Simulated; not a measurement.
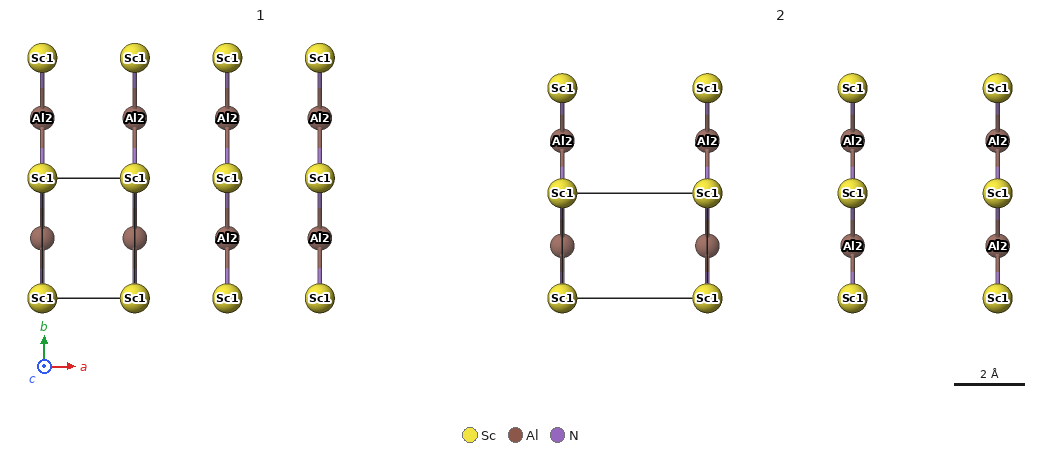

Two geometries of a crystal of ScAlN2 (a generated structure, set up in Pmmm) (coarse preliminary run), drawn at one scale. One is the start of a relaxation, the other its converged end. The picture is a ball-and-stick view of the cell of the calculation, repeated 3 × 2 × 1 with one cell outlined, seen along the c axis.

The calculation used DFT PBE, scalar-relativistic, plane waves, PAW. Set-up: plane-wave cutoff 420 eV; k-point mesh 6 × 6 × 4; occupations gaussian; smearing width 0.1 eV; no spin polarisation; cell and atoms relaxed; force threshold 0.04 eV/Å; at most 70 steps.

Question: Which geometry has the lower energy?

Answer: Structure 2 is the relaxed one. The largest moves relative to the cell, 0.061 Å, are those of N atoms. Sc and Al stay in place. The volume changes by +40.7 %, with a 2.660 → 4.173 Å (+56.9 %), b 3.457 → 3.021 Å (−12.6 %), c 6.142 → 6.301 Å (+2.6 %). Near-neighbour distances that change, for instance: Sc–Sc 2.660 → 4.173 Å, Sc–Sc 3.457 → 3.021 Å, Al–N 2.057 → 1.933 Å, N–Sc 1.955 → 1.945 Å. Bond angles that change, for instance: N–Al–N 65.7° → 77.2°, Al–N–Al 114.3° → 102.8°, N–Al–N 114.3° → 102.8°. The space group stays Pmmm (No. 47). Over 15 accepted moves (19 points after the start) the energy falls by 653 meV per atom. The largest force component goes from 0.36 to 0.0059 eV/Å. The pressure goes from 3.85 to 0.04 GPa. The SCF was repeated 4 times at an unchanged geometry on a basis and grid sized afresh for the cell, which shifted the energy by 49.1 meV per atom at most.

Limits of the set-up: the k-point mesh is coarse for a cell with partly filled bands; layers or molecules are held without a dispersion correction, so any spacing between them is unreliable.

The PBE cell relaxation behind this (4 atoms in its input) took 2.4 min on one thread of Intel Xeon at 2.5 GHz (Skylake/Cascade Lake), with a peak memory of 0.41 GiB. Launch command: `dft run input.yaml --threads 1 --pin off --max-ram 2560MiB --backend cpu --events-out ev --progress --plain --runs-dir out`. The host was shared with other jobs. The program was a development build.
